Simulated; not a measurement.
System: fluorite-type SnO$_{2}$, space group Fm-3m, 3 atoms in the primitive cell, relaxed with r2SCAN; cubic a = 5.067 Å. Starting point: PBE, built-in PAW set, no spin polarisation, no spin-orbit coupling, 4×4×4 k mesh, 420 eV cutoff, fixed occupations. Many-body step: G0W0 with empty bands 52, screening cutoff 80 eV and frequency treatment contour deformation.

In PBE the smallest gap over these k points is 0.28 eV, with direct gaps of 1.68 eV at Γ, 3.43 eV at X and 4.51 eV at W.

> What does G0W0 give?

Over the k points that were corrected, the smallest gap goes from 0.28 eV in PBE (W to Γ) to 0.88 eV in G0W0 (W to Γ), a change of +0.60 eV. Counted from the valence top, the lowest empty level moves by +0.60 eV at Γ, +0.80 eV at X and +1.16 eV at W; over the 5 points that were corrected the shifts run from +0.60 to +1.16 eV: a spread of 0.56 eV on a mean of 0.93 eV, so one scissor shift doesn't describe this level. Only two empty levels a point were corrected, so a higher one could drop under them. The top filled level also moves against the valence top, by −0.13 eV at Γ. Down to 1.8 eV under the top, the filled levels drop by about 0.10 eV more for each eV of depth, so the valence band is stretched by about 10 %.

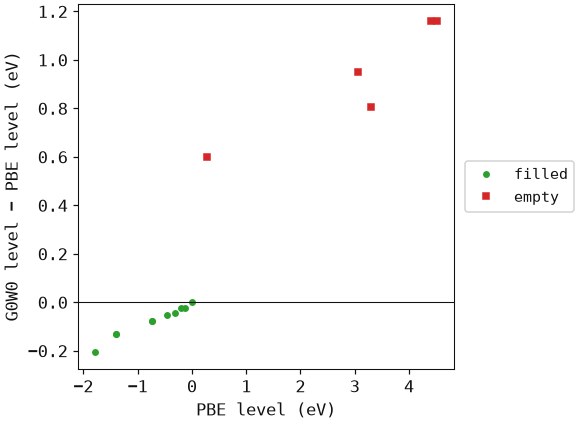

Change of each level from PBE to G0W0 against its PBE energy, both sets counted from their own valence top.

| k point | PBE direct gap (eV) | G0W0 direct gap (eV) |
| --- | --- | --- |
| Γ | 1.68 | 2.41 |
| X | 3.43 | 4.25 |
| W | 4.51 | 5.67 |

The k mesh is coarse (spacing up to 0.54 Å⁻¹), so the values aren't converged. The GW screening of so narrow a gap isn't settled on this k mesh. The usual form of SnO2 is rutile. Bands, cutoffs and mesh are finite, so these values aren't at the basis limit.

Cost: the run behind this (3 atoms in its input) took 3.1 s of wall time on 2 threads of Arm Neoverse V2, with a peak memory of 0.34 GiB. Command: `dft run input.yaml --threads 2 --pin off --max-ram 3686MiB --backend cpu --events-out ev --progress --plain --runs-dir out`. The host was shared, and the program was a development build.
